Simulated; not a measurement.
# Nudged elastic band of CoSi16 (part 3 of 3)

CoSi16 (defect cell, 17 atoms in the cell); DFT PBE, scalar-relativistic, plane waves, PAW, PAW set soft_1, spin-polarised; cutoff 420 eV, 2×2×2 k-mesh, Gaussian smearing of 0.02 eV, collinear spins. The run did not end well. It belongs to a series of runs on one base structure; here: band between the two ends.

Geometry of the input (Å; fractional positions):
```
0.0000  5.4300  5.4300
5.4300  0.0000  5.4300
5.4300  5.4300  0.0000
Si -0.0030  -0.0032  0.0063
Si 0.1241  0.1239  0.1269
Si -0.0001  -0.0001  0.4976
Si 0.1211  0.1208  0.6320
Si 0.0122  0.4972  -0.0090
Si 0.1221  0.6222  0.1292
Si 0.0021  0.4991  0.5000
Si 0.1406  0.6170  0.6221
Si 0.4975  0.0121  -0.0092
Si 0.6224  0.1219  0.1291
Si 0.4993  0.0021  0.4999
Si 0.6171  0.1407  0.6220
Si 0.4953  0.4951  -0.0030
Si 0.6384  0.6383  0.0834
Si 0.5162  0.5164  0.4611
Si 0.6197  0.6195  0.6280
Co 0.7848  0.7848  0.6499
```

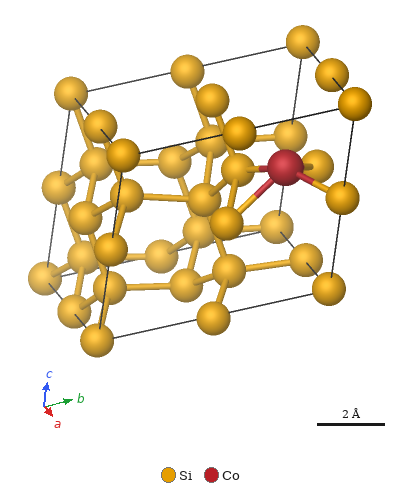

*The input geometry (ball-and-stick view of the cell of the calculation, seen slightly off an axis). An atom can appear more than once, as a periodic image.*

**The last band as extended XYZ, continued**
```
17
Lattice="0.0000 5.4300 5.4300 5.4300 0.0000 5.4300 5.4300 5.4300 0.0000" Properties=species:S:1:pos:R:3:forces:R:3 image=4 energy=-15296.54956
Si    0.0090    0.0122    0.0033    0.0031  -0.0011   0.0019
Si    1.3505    1.3503    1.3504   -0.0008   0.0000   0.0007
Si    2.6954    2.6954   -0.0306   -0.0010  -0.0008   0.0003
Si    4.0538    4.0541    1.3174   -0.0004   0.0010  -0.0001
Si    2.6972    0.0631    2.7709   -0.0007  -0.0017  -0.0007
Si    4.0000    1.4165    4.1201   -0.0012   0.0025  -0.0013
Si    5.4157    2.7174    2.7256    0.0023  -0.0001   0.0005
Si    6.7792    4.0618    4.0439   -0.0003   0.0023  -0.0009
Si    0.0605    2.6962    2.7689   -0.0001  -0.0001   0.0003
Si    1.4122    4.0023    4.1168   -0.0002   0.0006   0.0003
Si    2.7154    5.4172    2.7241    0.0006  -0.0007   0.0013
Si    4.0606    6.7787    4.0436    0.0014   0.0007  -0.0008
Si    2.8321    2.8379    5.6109    0.0011  -0.0009  -0.0002
Si    4.2228    4.2241    6.9354    0.0016   0.0020   0.0002
Si    5.4693    5.4699    5.3791   -0.0003  -0.0011   0.0004
Si    6.7966    6.7976    6.7319   -0.0034   0.0009   0.0000
Co    5.7796    5.7834    8.5272   -0.0018  -0.0036  -0.0020
```

**Outcome**

```json
{"quantity": "outcome", "value": "not converged"}
{"quantity": "highest image above the start (band not converged)", "value": "0.108 eV"}
{"quantity": "highest image above the end", "value": "0.108 eV"}
{"quantity": "wall time", "value": "6.8 min (CPU time 10 min)"}
{"quantity": "peak memory", "value": "1.3 GiB"}
```

**Diagnosis**

The run did not converge: “did not converge after 100 iterations: magnetization_residual = 1.94e-4 (threshold 1.00e-7), under the density mixer `msr1`, which `scf.mixing.algorithm: auto` chose by the deck's other keys (type `scf.mixing.algorithm: msr1` to keep it) …” Its last values aren't those of a finished run.

Hardware used: 2 threads of Arm Neoverse V1. The host was shared with other jobs. The program was a development build.
